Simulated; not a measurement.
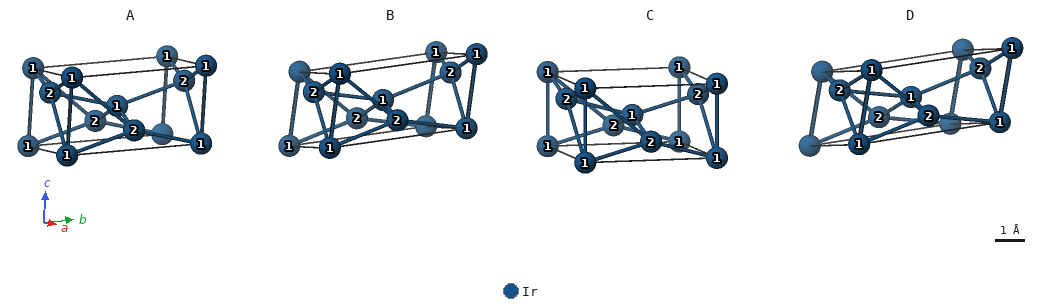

4 geometries from one relaxation of a crystal of Ir (a generated structure, set up in I4_1/amd), in shuffled order. A ball-and-stick model of the conventional cell (2 times the calculation's cell), seen slightly off an axis. Lengths and directions refer to the drawn axes.

Phase: beta-Sn type.

Computed with DFT, PBE, plane waves (420 eV) with PAW, scalar-relativistic. Set-up: plane-wave cutoff 420 eV; k-point mesh 14 × 14 × 9; occupations fermi dirac; smearing width 0.05 eV; collinear spin; cell and atoms relaxed; force threshold 0.01 eV/Å; at most 60 steps.

Order the frames from highest to lowest energy.

Answer. C, A, B, D. They are steps 0, 7, 9, 19, at +363 meV per atom, +194 meV per atom, +59.7 meV per atom relative to the last. The largest moves relative to the cell, 0.15 Å, are those of Ir1 and Ir2. Ir2 goes along [1 −1 0]. The drawn cell changes as follows: a = b 4.775 → 5.049 Å (+5.7 %), c 2.607 → 2.678 Å (+2.7 %), α 90.0° → 74.6°, β 90.0° → 74.6°, γ 90.0° → 80.8°; the volume changes by +6.3 %. Among the contacts that change: Ir1–Ir2 3.086 → 2.616 Å, Ir1–Ir2 (another image) 2.475 → 2.640 Å, Ir1–Ir2 (another image) 2.475 → 2.616 Å, Ir1–Ir1 2.607 → 2.678 Å. The space group (tolerance 0.01 Å) goes from I4_1/amd (No. 141) to Cmcm (No. 63). The energy falls by 363 meV per atom in 16 accepted moves (19 points after the start). Largest force component: 0.005 eV/Å at the start, 0.0012 eV/Å at the end. The pressure goes from 29.06 to 0.00 GPa. The line search rejected the trial step at point 15 of the run, counted from 0. The SCF was repeated twice at an unchanged geometry on a basis and grid sized afresh for the cell, which shifted the energy by 30.9 meV per atom at most. The program noted that the starting moments weren't kept. The run took 6.2 min on 2 threads of Arm Neoverse V1, on a shared host, peak memory 0.7 GiB.
